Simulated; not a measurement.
**AlN: geometry relaxation (part 1 of 2)**

- system: AlN (P3m1, 10 atoms in the cell)
- method: DFT PBE, scalar-relativistic, plane waves, PAW, no spin polarisation

The structure was built on a prototype by a generator; it need not be a known phase. It belongs to a series of runs on one base structure; here: stacking ABCBC.

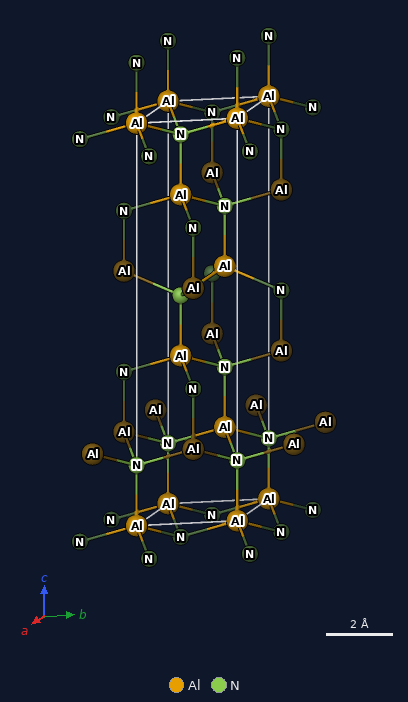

The starting structure (ball-and-stick view of the cell of the calculation, seen slightly off an axis; neighbours outside the cell are drawn fainter). Near neighbours in the crystal (not all of them lie inside the picture): Al has 4 N at 1.88 to 1.91 Å; N has 4 Al at 1.88 to 1.91 Å.

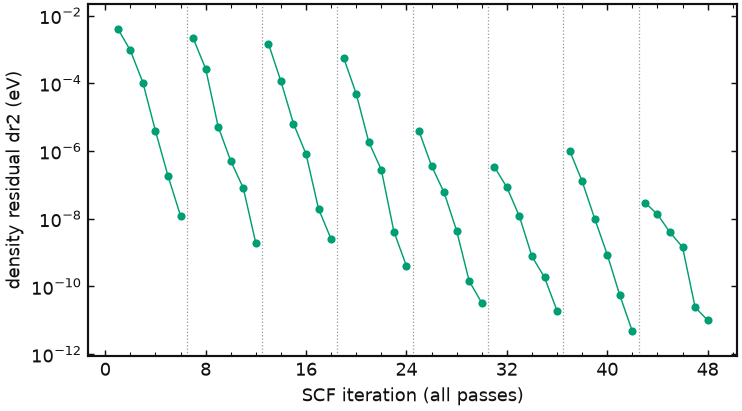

Convergence of the self-consistent field: density residual dr2 against the SCF iteration. The dotted lines part the SCF passes of the relaxation: geometry steps, rejected trials and re-solves on a re-selected basis. The 8 passes take 6 iterations each, 48 in all.

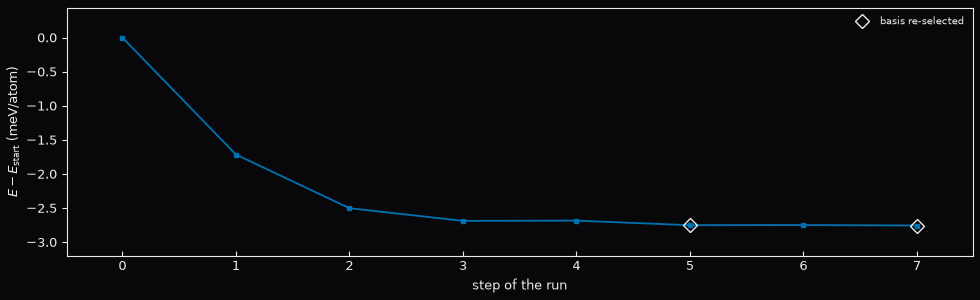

Progress of the relaxation, step by step (the first geometry is step 0 here and step 1 in the log).

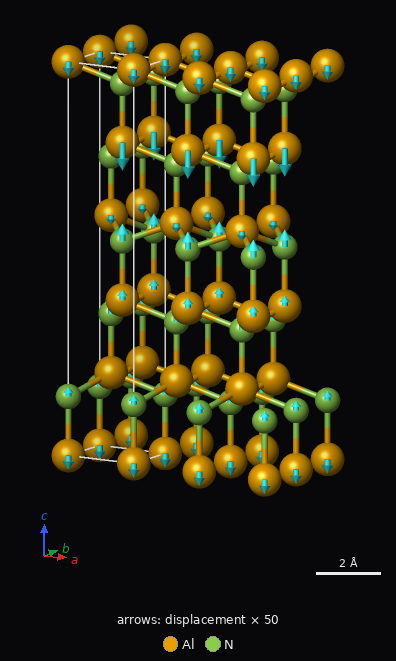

The starting structure with the displacements (without the part carried along by the change of the cell) as teal arrows, magnified 50 times (ball-and-stick view of the cell of the calculation, repeated 3 × 2 × 1, seen slightly off an axis). The energy falls by 2.7 meV per atom in 5 geometry steps. The largest force component goes from 0.45 to 0.0002 eV/Å. Pressure: 0.42 GPa at the start and 0.00 GPa at the end. The atom that moves furthest relative to the cell is Al9 (0.018 Å). Largest moves by element: Al 0.018 Å, N 0.014 Å. The drawn cell changes as follows: a = b 3.130 → 3.119 Å (−0.4 %), c 12.545 → 12.656 Å (+0.9 %); the volume changes by +0.2 %. Among the contacts that change: Al1–N2 1.882 → 1.914 Å, Al5–N6 1.882 → 1.903 Å, N6–Al7 1.913 → 1.903 Å, Al1–N10 1.913 → 1.907 Å. The space group stays P3m1 (No. 156). The energy change given includes the shifts at the re-selections in mid-walk, which come without any move. A last SCF at the same geometry on a re-selected plane-wave basis shifts the energy by next to nothing (0.0 meV per atom). (Atoms are counted from 1 in the order of the input.)

The input that produced these results follows, with the program's output.

Input file
```yaml
crystal:
  lattice:
    - [3.1301886377, 0.0, 0.0]
    - [-1.5650943189, 2.7108228789, 0.0]
    - [0.0, 0.0, 12.5454034274]
  atoms:
    - { symbol: Al, position: [0.0, 0.0, 0.0] }
    - { symbol: "N", position: [0.0, 0.0, 0.15] }
    - { symbol: Al, position: [0.3333333333, 0.6666666667, 0.2] }
    - { symbol: "N", position: [0.3333333333, 0.6666666667, 0.35] }
    - { symbol: Al, position: [0.6666666667, 0.3333333333, 0.4] }
    - { symbol: "N", position: [0.6666666667, 0.3333333333, 0.55] }
    - { symbol: Al, position: [0.3333333333, 0.6666666667, 0.6] }
    - { symbol: "N", position: [0.3333333333, 0.6666666667, 0.75] }
    - { symbol: Al, position: [0.6666666667, 0.3333333333, 0.8] }
    - { symbol: "N", position: [0.6666666667, 0.3333333333, 0.95] }
basis:
  ecutwfc: 420
kpoints:
  mp_grid: { grid: [9, 9, 3] }
hamiltonian:
  xc: pbe
scf:
  occupations: { method: gaussian, width: 0.02 }
output:
  forces: true
  stress: true
  eigenvalues: true
  populations: true
relax:
  adjacent_minimum: "off"
  f_tol: 0.01
  max_steps: 45
  cell: { stress_tol: 0.05 }
```

Launch command:
```bash
dft run input.yaml --threads 1 --pin off --max-ram 2560MiB --backend cpu --events-out ev --progress --plain --runs-dir out
```

What the program printed
```
Engine: dft, x86_64-unknown-linux-gnu
Pseudopotentials: kind: paw
Pseudopotential: Al, paw, valence charge 3, recommended cutoff 420 eV (normal), Al.paw
Pseudopotential: N, paw, valence charge 5, recommended cutoff 420 eV (normal), N.paw
Functional definition: PBE
  parameter kappa = 0.804
  parameter beta = 0.06672455060314922
  exchange = pbe_x(kappa = kappa, mu = beta*pi^2/3)
  correlation = pbe_c(beta = beta)
Crystal: 10 atoms, lattice volume = 106.453 Å³
Basis set: ecut = 420 eV, 2057 PW (Γ), exchange–correlation on 48×48×180 points (8 copies of the dense FFT grid, shifted against one another)
Bands: 30, of which v1, the nominal top of the filled ones, is band 20 counted from 1 (19 counted from 0)
Symmetry: 6 space group operations
Space group: P3m1 (ITA 156), of the structure as read, at distance tolerance 4.7e-5 Å
k-points: 31 of 243 (time reversal used)
Non-local potential: Al, projectors of the file, l = 0: 2, l = 1: 2, l = 2: 1
Non-local potential: N, projectors of the file, l = 0: 2, l = 1: 2, l = 2: 1
PAW form: soft (Blöchl's): semilocal exchange-correlation on the pseudo side does not see the compensation charge
PAW one-centre angular grid: Al, 110 points (default); XC on 64 Gauss nodes
PAW one-centre angular grid: N, 110 points (default); XC on 64 Gauss nodes
Initial density: superposition of atomic densities (neutral atoms: chi_scale 0, normalization atom), corrected by the library's trained network
Initial wavefunctions: pseudopotential atomic-orbital guess
Functional: x = pbe(κ = 0.804, μ = 0.2195149727645171), c = pbe(β = 0.06672455060314922)
SCF iter   1: F=—  HF=-4621.108310 eV  |F-HF|=—  |Δ(HF+E_count)|=         —  Δρ=9.26e-4  dr2=4.11e-3  ethr=1.77e-3  ⟨swp⟩=7.8  Hψ=5102  notcnv=0  defer=10
preconditioner: auto → none  [insulator: Δε(μ)=3.813 eV  Ē_g=13.011 eV  σ=0.020 eV  W_gap=1.00  n_scr=8 (ndim 8)  ℏωp=22.8 eV  f_vac=0.000  D(μ)=0.00/eV (n_scr^D=0)  ε∞_Penn≈4.1]
SCF iter   2: F=—  HF=-4621.107757 eV  |F-HF|=—  |Δ(HF+E_count)|=   5.53e-4  Δρ=5.63e-4  dr2=9.39e-4  ethr=1.03e-5  ⟨swp⟩=2.2  Hψ=1775  notcnv=0  defer=139
SCF iter   3: F=—  HF=-4621.107730 eV  |F-HF|=—  |Δ(HF+E_count)|=   2.74e-5  Δρ=2.05e-4  dr2=1.05e-4  ethr=2.35e-6  ⟨swp⟩=2.7  Hψ=1311  notcnv=0  defer=139
SCF iter   4: F=—  HF=-4621.107709 eV  |F-HF|=—  |Δ(HF+E_count)|=   2.08e-5  Δρ=7.63e-5  dr2=3.92e-6  ethr=2.63e-7  ⟨swp⟩=2.0  Hψ=1222  notcnv=0  defer=139
SCF iter   5: F=—  HF=-4621.107051 eV  |F-HF|=—  |Δ(HF+E_count)|=   6.58e-4  Δρ=1.35e-5  dr2=1.84e-7  ethr=9.79e-9  ⟨swp⟩=2.0  Hψ=1382  notcnv=0  defer=139
SCF iter   6: F=-4621.107051 eV  HF=-4621.107051 eV  |F-HF|=4.87e-9  |Δ(HF+E_count)|=   1.57e-8  Δρ=3.32e-6  dr2=1.21e-8  ethr=2.50e-10  ⟨swp⟩=11.4  Hψ=4299  notcnv=0
SCF 1 converged in 6 iterations: F = -4621.107051 eV  dr2 = 1.21e-8
  greatest PAW one-centre occupation: 0.787 electrons in one spin orbital (limit 2), on the N atom at site 3 (counted from 0), in its partial waves of l = 0
relax step   1: F+E_penalty+E_count = -4621.10705063 eV  Δ(F+E_penalty+E_count) = +0.000e0 eV  max|allowed force component| = 4.524e-1 eV/Å  Δτ_max = 0.0000 Å  P = +0.419 GPa  Ω = 106.453 Å³  (6 SCF iters, dr2 threshold 1.00e-7 eV, accepted)
Crystal: 10 atoms, lattice volume = 106.545 Å³
Basis set: ecut = 420 eV, 2059 PW (Γ), exchange–correlation on 48×48×180 points (8 copies of the dense FFT grid, shifted against one another)
Initial density: handed on by an earlier stage of this run
Initial wavefunctions: those handed on with the density
iter 1 solved again at ethr=5.27e-6 eV; its pass at ethr=3.10e-3 eV (dr2=2.11e-3 eV) is discarded
SCF iter   1: F=—  HF=-4621.125607 eV  |F-HF|=—  |Δ(HF+E_count)|=         —  Δρ=1.61e-3  dr2=2.17e-3  ethr=5.27e-6  ⟨swp⟩=3.3  Hψ=5157  notcnv=0
preconditioner: auto → none  [insulator: Δε(μ)=3.830 eV  Ē_g=13.004 eV  σ=0.020 eV  W_gap=1.00  n_scr=8 (ndim 8)  ℏωp=22.8 eV  f_vac=0.000  D(μ)=0.00/eV (n_scr^D=0)  ε∞_Penn≈4.1]
SCF iter   2: F=—  HF=-4621.124909 eV  |F-HF|=—  |Δ(HF+E_count)|=   6.98e-4  Δρ=6.26e-4  dr2=2.71e-4  ethr=5.27e-6  ⟨swp⟩=2.0  Hψ=1497  notcnv=0
SCF iter   3: F=—  HF=-4621.124199 eV  |F-HF|=—  |Δ(HF+E_count)|=   7.10e-4  Δρ=9.67e-5  dr2=5.21e-6  ethr=6.77e-7  ⟨swp⟩=2.0  Hψ=1550  notcnv=0
iter 4 did not close the SCF: its close was put off for the readings that it lacked (scf_convergence_deferred on its scf_iter line)
SCF iter   4: F=-4621.124200 eV  HF=-4621.124200 eV  |F-HF|=2.17e-7  |Δ(HF+E_count)|=   1.34e-6  Δρ=2.16e-5  dr2=5.08e-7  ethr=1.30e-8  ⟨swp⟩=2.4  Hψ=1516  notcnv=0
iter 5 did not close the SCF: its close was put off for the readings that it lacked (scf_convergence_deferred on its scf_iter line)
SCF iter   5: F=-4621.124200 eV  HF=-4621.124200 eV  |F-HF|=4.85e-8  |Δ(HF+E_count)|=   2.17e-8  Δρ=8.07e-6  dr2=8.02e-8  ethr=1.27e-9  ⟨swp⟩=2.0  Hψ=1397  notcnv=0
SCF iter   6: F=-4621.124200 eV  HF=-4621.124200 eV  |F-HF|=4.63e-10  |Δ(HF+E_count)|=   1.12e-8  Δρ=1.52e-6  dr2=1.87e-9  ethr=2.01e-10  ⟨swp⟩=3.9  Hψ=3302  notcnv=0
SCF 2 converged in 6 iterations: F = -4621.124200 eV  dr2 = 1.87e-9
relax step   2: F+E_penalty+E_count = -4621.12420028 eV  Δ(F+E_penalty+E_count) = -1.715e-2 eV  max|allowed force component| = 2.634e-1 eV/Å  Δτ_max = 0.0108 Å  P = +0.204 GPa  Ω = 106.545 Å³  energy of the carried Pulay correction = -2.821e-4 eV  (6 SCF iters, dr2 threshold 1.00e-6 eV, accepted)
Crystal: 10 atoms, lattice volume = 106.640 Å³
iter 1 solved again at ethr=3.17e-6 eV; its pass at ethr=3.10e-3 eV (dr2=1.27e-3 eV) is discarded
SCF iter   1: F=—  HF=-4621.133308 eV  |F-HF|=—  |Δ(HF+E_count)|=         —  Δρ=1.19e-3  dr2=1.49e-3  ethr=3.17e-6  ⟨swp⟩=3.1  Hψ=4477  notcnv=0
preconditioner: auto → none  [insulator: Δε(μ)=3.826 eV  Ē_g=12.998 eV  σ=0.020 eV  W_gap=1.00  n_scr=8 (ndim 8)  ℏωp=22.7 eV  f_vac=0.000  D(μ)=0.00/eV (n_scr^D=0)  ε∞_Penn≈4.1]
SCF iter   2: F=—  HF=-4621.132736 eV  |F-HF|=—  |Δ(HF+E_count)|=   5.72e-4  Δρ=3.77e-4  dr2=1.14e-4  ethr=3.17e-6  ⟨swp⟩=2.3  Hψ=1414  notcnv=0
SCF iter   3: F=—  HF=-4621.132074 eV  |F-HF|=—  |Δ(HF+E_count)|=   6.62e-4  Δρ=8.91e-5  dr2=6.41e-6  ethr=2.84e-7  ⟨swp⟩=2.5  Hψ=1502  notcnv=0
iter 4 did not close the SCF: its close was put off for the readings that it lacked (scf_convergence_deferred on its scf_iter line)
SCF iter   4: F=-4621.132073 eV  HF=-4621.132073 eV  |F-HF|=4.48e-7  |Δ(HF+E_count)|=   8.38e-7  Δρ=2.77e-5  dr2=8.11e-7  ethr=1.60e-8  ⟨swp⟩=2.0  Hψ=1374  notcnv=0
iter 5 did not close the SCF: its close was put off for the readings that it lacked (scf_convergence_deferred on its scf_iter line)
SCF iter   5: F=-4621.132073 eV  HF=-4621.132073 eV  |F-HF|=4.26e-9  |Δ(HF+E_count)|=   1.13e-7  Δρ=4.51e-6  dr2=1.93e-8  ethr=2.03e-9  ⟨swp⟩=2.0  Hψ=1371  notcnv=0
SCF iter   6: F=-4621.132073 eV  HF=-4621.132073 eV  |F-HF|=1.42e-9  |Δ(HF+E_count)|=   1.40e-9  Δρ=1.32e-6  dr2=2.48e-9  ethr=4.83e-11  ⟨swp⟩=3.0  Hψ=3058  notcnv=0
SCF 3 converged in 6 iterations: F = -4621.132073 eV  dr2 = 2.48e-9
  greatest PAW one-centre occupation: 0.787 electrons in one spin orbital (limit 2), on the N atom at site 5 (counted from 0), in its partial waves of l = 0
relax step   3: F+E_penalty+E_count = -4621.13207319 eV  Δ(F+E_penalty+E_count) = -7.873e-3 eV  max|allowed force component| = 9.642e-2 eV/Å  Δτ_max = 0.0065 Å  P = -0.008 GPa  Ω = 106.640 Å³  energy of the carried Pulay correction = -5.713e-4 eV  (6 SCF iters, dr2 threshold 1.00e-6 eV, accepted)
Crystal: 10 atoms, lattice volume = 106.613 Å³
iter 1 solved again at ethr=1.32e-6 eV; its pass at ethr=3.10e-3 eV (dr2=5.29e-4 eV) is discarded
SCF iter   1: F=—  HF=-4621.134741 eV  |F-HF|=—  |Δ(HF+E_count)|=         —  Δρ=6.90e-4  dr2=5.64e-4  ethr=1.32e-6  ⟨swp⟩=3.2  Hψ=4234  notcnv=0
preconditioner: auto → none  [insulator: Δε(μ)=3.806 eV  Ē_g=13.003 eV  σ=0.020 eV  W_gap=1.00  n_scr=8 (ndim 8)  ℏωp=22.7 eV  f_vac=0.000  D(μ)=0.00/eV (n_scr^D=0)  ε∞_Penn≈4.1]
SCF iter   2: F=—  HF=-4621.133938 eV  |F-HF|=—  |Δ(HF+E_count)|=   8.03e-4  Δρ=2.25e-4  dr2=4.86e-5  ethr=1.32e-6  ⟨swp⟩=2.8  Hψ=1514  notcnv=0
SCF iter   3: F=—  HF=-4621.133931 eV  |F-HF|=—  |Δ(HF+E_count)|=   7.23e-6  Δρ=5.70e-5  dr2=1.83e-6  ethr=1.22e-7  ⟨swp⟩=2.6  Hψ=1500  notcnv=0
iter 4 did not close the SCF: its close was put off for the readings that it lacked (scf_convergence_deferred on its scf_iter line)
SCF iter   4: F=-4621.133931 eV  HF=-4621.133931 eV  |F-HF|=2.23e-7  |Δ(HF+E_count)|=   4.84e-7  Δρ=1.34e-5  dr2=2.77e-7  ethr=4.57e-9  ⟨swp⟩=2.7  Hψ=1586  notcnv=0
iter 5 did not close the SCF: its close was put off for the readings that it lacked (scf_convergence_deferred on its scf_iter line)
SCF iter   5: F=-4621.133931 eV  HF=-4621.133931 eV  |F-HF|=1.27e-11  |Δ(HF+E_count)|=   7.75e-8  Δρ=2.73e-6  dr2=4.16e-9  ethr=6.94e-10  ⟨swp⟩=2.0  Hψ=1384  notcnv=0
SCF iter   6: F=-4621.133931 eV  HF=-4621.133931 eV  |F-HF|=1.82e-10  |Δ(HF+E_count)|=   1.12e-9  Δρ=6.78e-7  dr2=3.98e-10  ethr=1.04e-11  ⟨swp⟩=1.9  Hψ=2814  notcnv=0
the search or the solves at the SCF's close seem to have found levels that the self-consistency loop had missed (the run counts 1). By its estimate they hold under 1e-12 electrons; where the run keeps them, the occupations were computed again with them
SCF 4 converged in 6 iterations: F = -4621.133931 eV  dr2 = 3.98e-10
relax step   4: F+E_penalty+E_count = -4621.13393098 eV  Δ(F+E_penalty+E_count) = -1.858e-3 eV  max|allowed force component| = 6.710e-3 eV/Å  Δτ_max = 0.0049 Å  P = +0.027 GPa  Ω = 106.613 Å³  energy of the carried Pulay correction = -4.890e-4 eV  (6 SCF iters, dr2 threshold 5.81e-7 eV, accepted)
Crystal: 10 atoms, lattice volume = 106.628 Å³
iter 1 solved again at ethr=8.66e-9 eV; its pass at ethr=3.10e-3 eV (dr2=3.46e-6 eV) is discarded
SCF iter   1: F=—  HF=-4621.134499 eV  |F-HF|=—  |Δ(HF+E_count)|=         —  Δρ=4.45e-5  dr2=3.86e-6  ethr=8.66e-9  ⟨swp⟩=2.7  Hψ=3799  notcnv=0
preconditioner: auto → none  [insulator: Δε(μ)=3.806 eV  Ē_g=13.001 eV  σ=0.020 eV  W_gap=1.00  n_scr=8 (ndim 8)  ℏωp=22.7 eV  f_vac=0.000  D(μ)=0.00/eV (n_scr^D=0)  ε∞_Penn≈4.1]
SCF iter   2: F=—  HF=-4621.133893 eV  |F-HF|=—  |Δ(HF+E_count)|=   6.07e-4  Δρ=1.74e-5  dr2=3.62e-7  ethr=8.66e-9  ⟨swp⟩=2.0  Hψ=1550  notcnv=0
SCF iter   3: F=—  HF=-4621.133893 eV  |F-HF|=—  |Δ(HF+E_count)|=   7.19e-8  Δρ=5.54e-6  dr2=5.94e-8  ethr=9.05e-10  ⟨swp⟩=2.6  Hψ=1445  notcnv=0
iter 4 did not close the SCF: its close was put off for the readings that it lacked (scf_convergence_deferred on its scf_iter line)
SCF iter   4: F=-4621.133893 eV  HF=-4621.133893 eV  |F-HF|=2.54e-9  |Δ(HF+E_count)|=   1.17e-8  Δρ=1.76e-6  dr2=4.36e-9  ethr=1.48e-10  ⟨swp⟩=2.7  Hψ=1409  notcnv=0
iter 5 did not close the SCF: its close was put off for the readings that it lacked (scf_convergence_deferred on its scf_iter line)
SCF iter   5: F=-4621.133893 eV  HF=-4621.133893 eV  |F-HF|=4.91e-11  |Δ(HF+E_count)|=  5.83e-10  Δρ=4.19e-7  dr2=1.43e-10  ethr=1.09e-11  ⟨swp⟩=2.7  Hψ=1402  notcnv=0
SCF iter   6: F=-4621.133893 eV  HF=-4621.133893 eV  |F-HF|=2.73e-11  |Δ(HF+E_count)|=  6.37e-12  Δρ=1.11e-7  dr2=3.27e-11  ethr=1.00e-12  ⟨swp⟩=1.5  Hψ=2626  notcnv=0
SCF 5 converged in 6 iterations: F = -4621.133893 eV  dr2 = 3.27e-11
relax step   5: F+E_penalty+E_count = -4621.13389260 eV  Δ(F+E_penalty+E_count) = +3.838e-5 eV  max|allowed force component| = 8.374e-5 eV/Å  Δτ_max = 0.0003 Å  P = +0.000 GPa  Ω = 106.628 Å³  energy of the carried Pulay correction = -5.347e-4 eV  (6 SCF iters, dr2 threshold 1.62e-8 eV, accepted)
Initial wavefunctions: pseudopotential atomic-orbital guess (no wavefunctions were taken with the density)
iter 1 solved again at ethr=3.22e-8 eV; its pass at ethr=3.10e-3 eV (dr2=1.29e-5 eV) is discarded
SCF iter   1: F=—  HF=-4621.135172 eV  |F-HF|=—  |Δ(HF+E_count)|=         —  Δρ=5.62e-5  dr2=3.42e-7  ethr=3.22e-8  ⟨swp⟩=3.4  Hψ=7892  notcnv=0
preconditioner: auto → none  [insulator: Δε(μ)=3.807 eV  Ē_g=13.002 eV  σ=0.020 eV  W_gap=1.00  n_scr=8 (ndim 8)  ℏωp=22.7 eV  f_vac=0.000  D(μ)=0.00/eV (n_scr^D=0)  ε∞_Penn≈4.1]
SCF iter   2: F=—  HF=-4621.134568 eV  |F-HF|=—  |Δ(HF+E_count)|=   6.03e-4  Δρ=2.75e-5  dr2=8.47e-8  ethr=8.55e-10  ⟨swp⟩=2.0  Hψ=1550  notcnv=0
SCF iter   3: F=—  HF=-4621.134569 eV  |F-HF|=—  |Δ(HF+E_count)|=   5.60e-7  Δρ=6.25e-6  dr2=1.17e-8  ethr=2.12e-10  ⟨swp⟩=2.0  Hψ=1548  notcnv=0
SCF iter   4: F=—  HF=-4621.134569 eV  |F-HF|=—  |Δ(HF+E_count)|=   2.53e-8  Δρ=1.23e-6  dr2=7.70e-10  ethr=2.93e-11  ⟨swp⟩=2.0  Hψ=1418  notcnv=0
SCF iter   5: F=—  HF=-4621.134569 eV  |F-HF|=—  |Δ(HF+E_count)|=  3.49e-10  Δρ=6.03e-7  dr2=1.84e-10  ethr=1.93e-12  ⟨swp⟩=2.7  Hψ=1625  notcnv=0
SCF iter   6: F=-4621.134569 eV  HF=-4621.134569 eV  |F-HF|=1.18e-11  |Δ(HF+E_count)|=  8.82e-11  Δρ=2.08e-7  dr2=1.90e-11  ethr=1.00e-12  ⟨swp⟩=4.9  Hψ=2733  notcnv=0
SCF 6 converged in 6 iterations: F = -4621.134569 eV  dr2 = 1.90e-11
```

A run of the PBE cell relaxation behind this (10 atoms in its input) took 64 s of wall time on one thread of AMD EPYC 7R13 (Zen 3). The host was shared, so the time is rough. The program was a development build.
